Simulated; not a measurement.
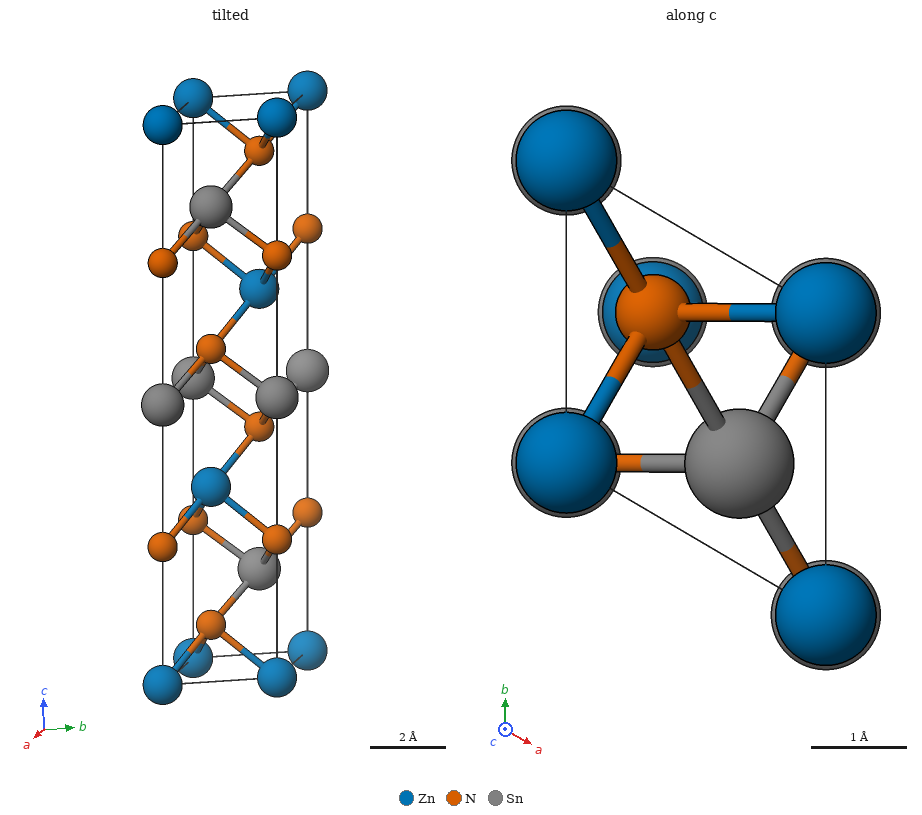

Drawn in the ball-and-stick manner and seen slightly off an axis and along the c axis. The drawn cell (a repeat of the simulation cell) is drawn as a box.

ZnSnN$_{2}$, a = 3.167 Å, b = 3.181 Å, c = 15.449 Å, α = 90.00°, β = 90.00°, γ = 120.43°. Strictly the space group is P-1 (No. 2, within 0.01 Å). It is a distorted form of a rhombohedral (trigonal R) structure, space group R-3m (No. 166) within 0.25 Å: α-NaFeO₂ type. The model was built from a structure type filled with these elements by a generator (whether the compound takes this form wasn't checked). The cell was then strained or its atoms displaced on purpose. The program was used for an electronic-structure calculation on it.

This one geometry was computed with an electronic-structure code (DFT, plane waves, PAW) at three levels of theory: r2SCAN, PBE and HSE06. It was relaxed with r2SCAN and then strained.

Which level gives the highest pressure at this volume, and what does that say about its equilibrium volume?

Answer. Highest: PBE (6.5 GPa), which points to the largest equilibrium volume. Lowest, with the smallest volume: HSE06 (-1.6 GPa). Levels within 0.5 GPa of each other can't be told apart.

How does the band gap change with the level of theory?

Answer. PBE: a gap of 0.73 eV, indirect; r2SCAN: a gap of 1.18 eV, indirect; HSE06: a gap of 1.89 eV, indirect.

Collect the results in a table.

Answer.
| level | cutoff (eV) | k-mesh of the run's cell | gap (eV) | pressure (GPa) |
| --- | --- | --- | --- | --- |
| r2SCAN | 500 | 10×10×10 | 1.18 | 0.0 |
| PBE | 420 | 10×10×10 | 0.73 | 6.5 |
| HSE06 | 420 | 6×6×6 | 1.89 | -1.6 |

Gaps are taken on the k-mesh, the band path or extra points of each run.

Wall time of the runs with 4 atoms in the input: PBE single point, 4.4 s; r2SCAN single point, 8.7 s; HSE06 single point, 66 s. They ran on 4 threads of Intel Xeon 6975P-C (Granite Rapids). Launch command: `dft run input.yaml --threads 4 --pin off --max-ram 4608MiB --backend cpu --events-out ev --progress --plain --runs-dir out`. This isn't a like-for-like benchmark. The hosts were shared, and the program was a development build.
